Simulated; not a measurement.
The calculation's input:

```
crystal:
  lattice:
    - [3.6210346499, 0.0, 0.0]
    - [0.0, 3.6210346499, 0.0]
    - [0.0, 0.0, 5.2829969894]
  atoms:
    - { symbol: Zr, position: [0.5, 0.5, 0.5] }
    - { symbol: Zr, position: [0.0, 0.0, 0.0] }
    - { symbol: O, position: [0.0, 0.5, 0.6927517968] }
    - { symbol: O, position: [0.5, 0.0, 0.8072482032] }
    - { symbol: O, position: [0.5, 0.0, 0.3072482032] }
    - { symbol: O, position: [0.0, 0.5, 0.1927517968] }
kpoints:
  mp_grid: { grid: [6, 6, 4] }
hamiltonian:
  xc: r2scan
scf:
  occupations: { method: fermi_dirac, width: 0.02 }
relax:
  f_tol: 0.005
  cell: {}
output:
  write_density: true
  write_potential: true
  elf: true
  volumetric_format: npy
```

Launched as:

```sh
dft run input.yaml --threads 2 --pin off --max-ram 29491MiB --backend cpu --events-out ev --progress --plain --runs-dir out
```

Below, planes, directions and counts refer to the conventional cell (a = 3.60 Å, b = 3.60 Å, c = 5.23 Å, α = 90.00°, β = 90.00°, γ = 90.00°).

The fields are those of the relaxed geometry.

Space group P4₂/nmc; a structure from a database of computed crystals, not necessarily the ambient phase; started from the tetragonal host prototype, which need not be the ambient phase.

These are results of DFT, r2SCAN, plane waves, PAW, not measurements.

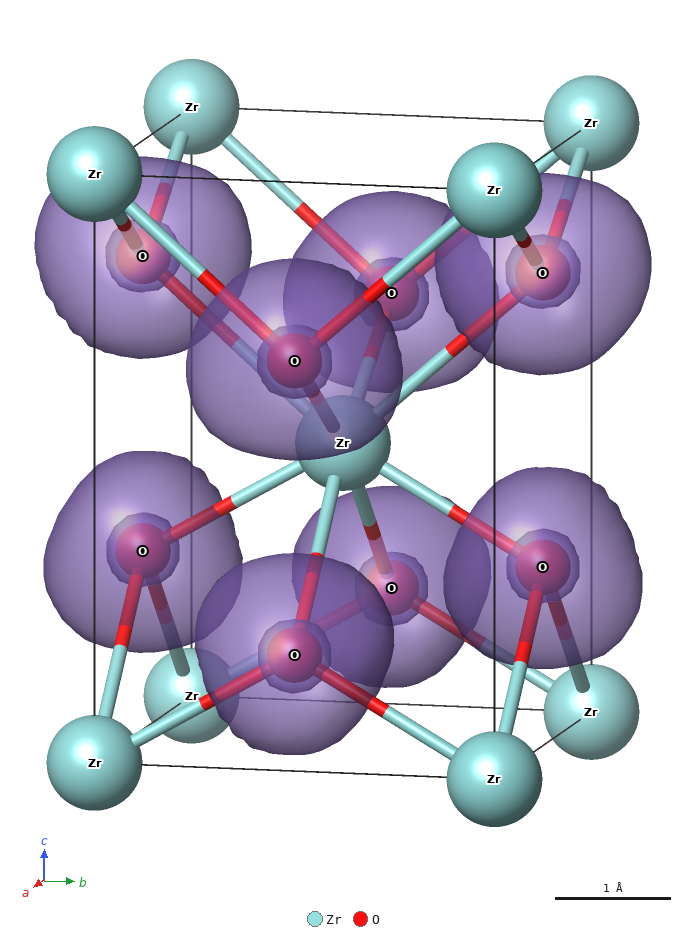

ZrO₂. Isosurface of the electron localisation function at 0.65 (purple), seen slightly off an axis. Only the valence region is drawn (cores and ρ < 0.01 e/Å³ removed). Sticks mark near contacts.

Core electrons are frozen (PAW), and the valence fields are smoothed inside the atomic spheres.

Where are the electrons localised?

The ELF exceeds this value in four regions wrapped around O (the valence shell of each), counted in one cell of 6 atoms. Any copies at cell faces, edges or corners count once.

Values along the shortest contacts:
Zr–O (2.07 Å): the ELF peaks at about 0.85 in the valence shell of O, 0.6 Å from its nucleus, and drops to about 0.25 between the two atoms (no localised pair shows between them). Zr–O (2.40 Å): the ELF is about 0.10 at the midpoint; no shared electron pair shows on this line.

Does the calculation give a band gap?

It is gapped, with a Kohn–Sham gap of 4.6 eV on the k-point mesh (the band edges may lie off the mesh, which would make the gap smaller).

The r2SCAN relaxation behind this (6 atoms in its input) took 18 s of wall time on 2 threads of AMD EPYC 7R13 (Zen 3), with a peak memory of 0.66 GiB. The machine was shared, and the program was a development build.
